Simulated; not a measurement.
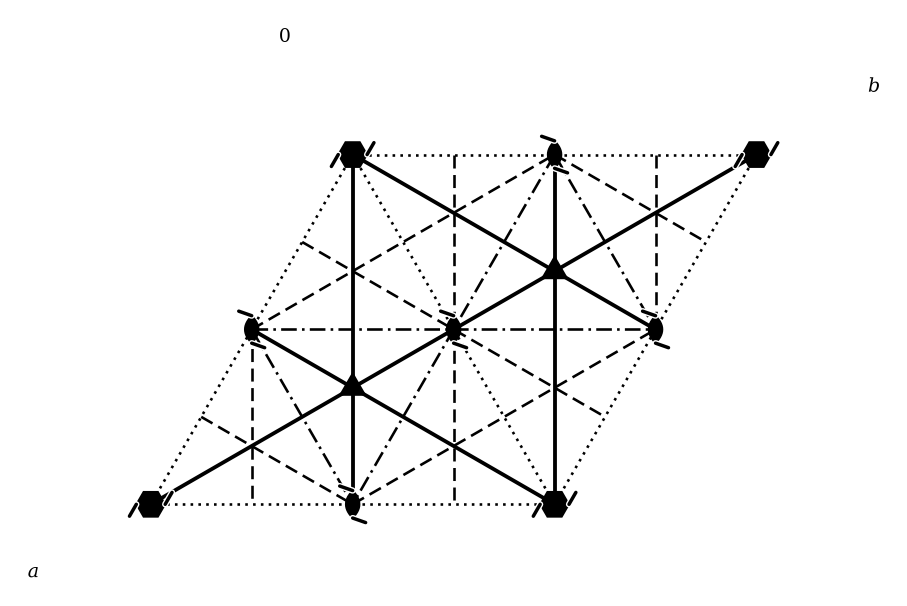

Symmetry elements of a space group, projected down c, computed from the operations of a computed or model structure of composition CdTe, which need not be its known form.

Symbols follow the International Tables: origin at the upper left, the third axis towards the viewer; heavy, dashed, dotted, dash-dotted and dash-dot-dot lines are mirror, in-plane glide, out-of-plane glide, diagonal (n; with arrows d) and double (e) glide planes seen edge on; arrows at the rim are 2 (full head) and 2₁ (half head) axes in the plane; the corner sign is a plane parallel to the page; fractions are heights. Handed screw axes carry their printed symbol instead of tails.

### Which space group is it?

P6_3mc, No. 186; primitive hexagonal, point group 6mm, 12 general positions a cell.

### List the elements shown.

6₃ axes along c at (0, 0); 3 axes along c at (1/3, 2/3), (2/3, 1/3); 2₁ axes along c at (0, 1/2), (1/2, 0), (1/2, 1/2); mirror planes holding c and [1 2 0] or [2 1 0] or [−1 1 0]; in-plane glide planes holding c and [1 2 0] or [2 1 0] or [−1 1 0]; c glide planes normal to a*, at x = 0; n glide planes normal to a*, at x = 1/2; c glide planes normal to b*, at y = 0; n glide planes normal to b*, at y = 1/2; c glide planes holding c and [1 1 0]; diagonal glide planes holding c and [1 1 0]. Heights repeat every half period; positions are (a, b) fractions, modulo 1.

Cost: the PBE cell relaxation behind this (8 atoms in its input) needed 2.1 min of wall time on one thread of Arm Neoverse V1, with a peak memory of 0.63 GiB. Command: `dft run input.yaml --threads 1 --pin off --max-ram 2560MiB --backend cpu --events-out ev --progress --plain --runs-dir out`. The host was shared with other jobs. The program was a development build.
